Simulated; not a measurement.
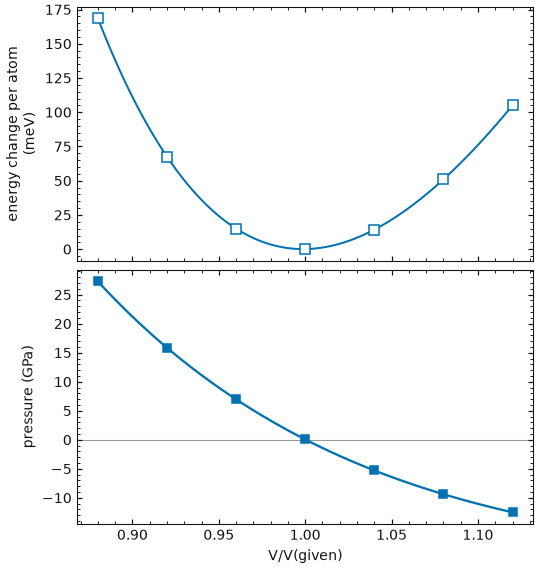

Figure. Energy change per atom and pressure against V/V(given) for Pt, space group Pm-3m (No. 221).

V(given) is 19.21 Å³/atom.

A third-order Birch–Murnaghan fit gives V0 = 19.18 Å³/atom, B0 = 152 GPa and B′ = 5.4. The energy change per atom is 169 meV at V/V(given) 0.88 and 105 meV at 1.12; the lowest computed point is at V/V(given) 1.00 (0 meV), in a single well. The pressure falls from 27.27 GPa at V/V(given) 0.88 to −12.50 GPa at 1.12, and changes sign near 1.00.

How it was computed, with an electronic-structure code: plane-wave DFT, scalar-relativistic PAW made under PBE with cores redone for the functional, no dispersion; the given relaxed cell is scaled uniformly, energy at zero smearing counts from the unscaled cell, pressure at the given Fermi-Dirac smearing is positive in compression. Level: BLYP, no spin polarisation.

- wave cutoff: 420 eV
- smearing width: 0.1 eV
- k mesh: 13×13×13

Cell as given: a = 2.678 Å, b = 2.678 Å, c = 2.678 Å, α = 90.00°, β = 90.00°, γ = 90.00°; 1 atom.

Timing: 7 timed runs behind this (BLYP equation of state) needed 0.79 to 22 s of wall time each (median 1.2 s), on 2 threads of Intel Xeon Platinum 8488C (Sapphire Rapids). The hosts were shared, so the times are rough. The program was a development build.
